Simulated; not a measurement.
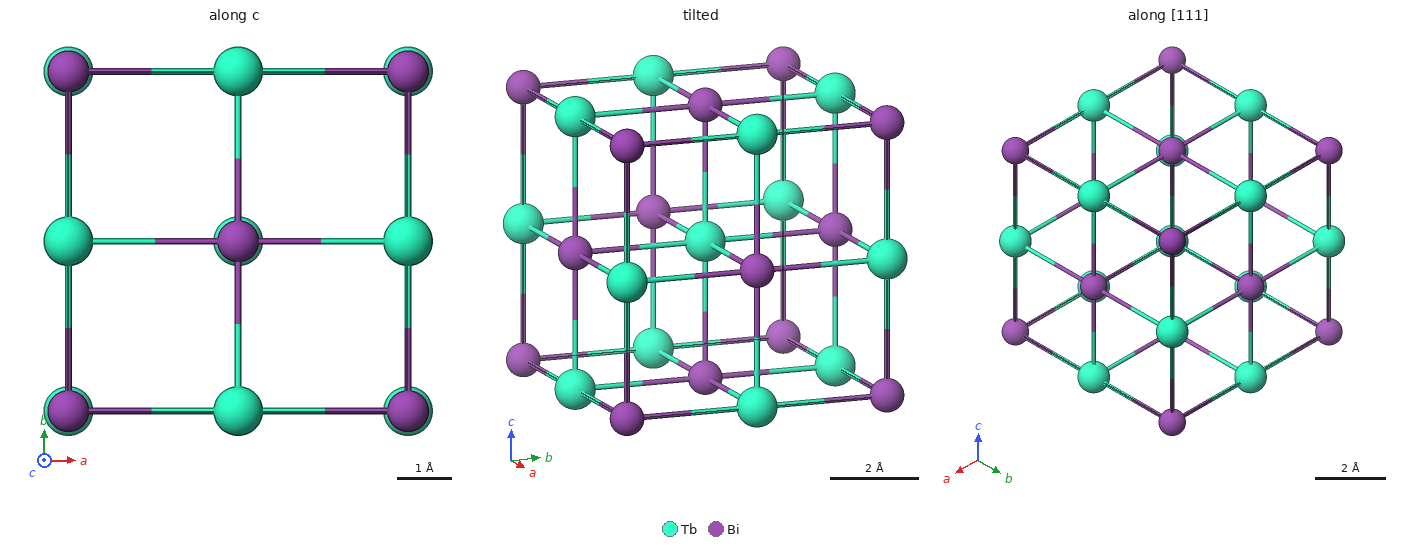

Crystal structure, ball-and-stick style, seen along the c axis, slightly off an axis and along [111]. Atoms at the boundary of the conventional unit cell (the box) are drawn once for each face, edge or corner they touch.

Cell constants: a = 6.40 Å, b = 6.40 Å, c = 6.40 Å, α = 90.00°, β = 90.00°, γ = 90.00°.

Question: What is the chemical formula?

Answer: TbBi. The cell holds 4 Tb, 4 Bi, counting shared atoms by their share.

Question: Lattice type?

Answer: Face-centred cubic.

Question: State the space group and its number.

Answer: Fm-3m (No. 225), with Tb on 4b and Bi on 4a.

Question: Name the structure type.

Answer: Rock salt (NaCl type).

Question: What is the coordination of Tb?

Answer: Six Bi in an octahedral arrangement at about 3.2 Å.

Question: Describe the connectivity.

Answer: The bonds build a three-dimensional framework.

Provenance: a structure type known for this compound. It was relaxed at fixed volume with DFT PBE, scalar-relativistic, plane waves, PAW.

The PBE fixed-volume relaxation behind this (4 atoms in its input) took 42 s of wall time on 2 threads of Arm Neoverse V2, with a peak memory of 0.8 GiB. Command: `dft run input.yaml --threads 2 --pin off --max-ram 2662MiB --backend cpu --events-out ev --progress --plain --runs-dir out`. The host was shared with other jobs. The program was a development build.
